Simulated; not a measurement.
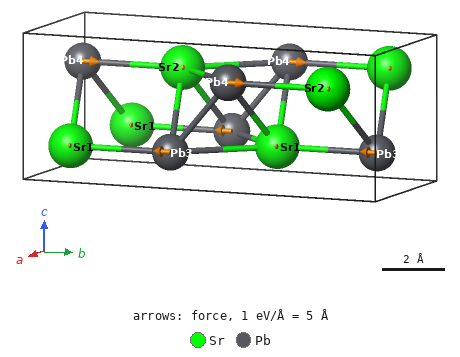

Starting geometry of solid SrPb (a generated structure, set up in Cmcm) with the computed forces as orange arrows. A ball-and-stick model of the conventional cell (2 times the calculation's cell), seen slightly off an axis. Lengths and directions refer to the drawn axes.

These are results of DFT PBE, scalar-relativistic, plane waves, PAW, not measurements.

Input file:
```yaml
crystal:
  lattice:
    - [2.5101344877, -6.2446654311, 0.0]
    - [2.5101344877, 6.2446654311, 0.0]
    - [0.0, 0.0, 4.8103190722]
  atoms:
    - { symbol: Sr, position: [0.8653691816, 0.1346308184, 0.25] }
    - { symbol: Sr, position: [0.1346308184, 0.8653691816, 0.75] }
    - { symbol: Pb, position: [0.5819242238, 0.4180757762, 0.25] }
    - { symbol: Pb, position: [0.4180757762, 0.5819242238, 0.75] }
basis:
  ecutwfc: 420
kpoints:
  mp_grid: { grid: [10, 10, 10] }
hamiltonian:
  xc: pbe
scf:
  occupations: { method: gaussian, width: 0.1 }
output:
  forces: true
  stress: true
  eigenvalues: true
relax:
  adjacent_minimum: "off"
  f_tol: 0.005
  max_steps: 80
  cell: { stress_tol: 0.05 }
```

Run as
```bash
dft run input.yaml --threads 2 --pin off --max-ram 5632MiB --backend cpu --events-out ev --progress --plain --runs-dir out
```

Question: Is this structure relaxed? If not, where do the atoms go?

Answer: It isn't relaxed: the largest force vector, on Pb atoms, is 0.13 eV/Å. The atoms end up moving mostly along the starting forces (cosine between the two patterns 0.98). The largest moves relative to the cell, 0.036 Å, are those of Pb3 and Pb4. Pb3 goes along −b. By element the largest moves are Pb 0.036 Å, Sr 0.014 Å. The drawn cell changes as follows: a 5.020 → 5.127 Å (+2.1 %), b 12.489 → 12.417 Å (−0.6 %), c 4.810 → 4.699 Å (−2.3 %); the volume changes by −0.8 %. Among the contacts that change: Sr1–Pb3 3.540 → 3.498 Å, Sr1–Pb3 (another image) 3.690 → 3.731 Å, Sr1–Pb4 3.538 → 3.529 Å. The space group stays Cmcm (No. 63). After 3 accepted moves (4 points after the start) the energy has fallen by 4.9 meV per atom. The largest force component goes from 0.13 to 0.0016 eV/Å. The pressure goes from −0.12 to 0.00 GPa. The SCF was repeated once at an unchanged geometry on a basis and grid sized afresh for the cell, which shifted the energy by less than 0.05 meV per atom at most. Cost: 110 s on 2 threads of Arm Neoverse V2, on a shared host, peak memory 0.86 GiB.
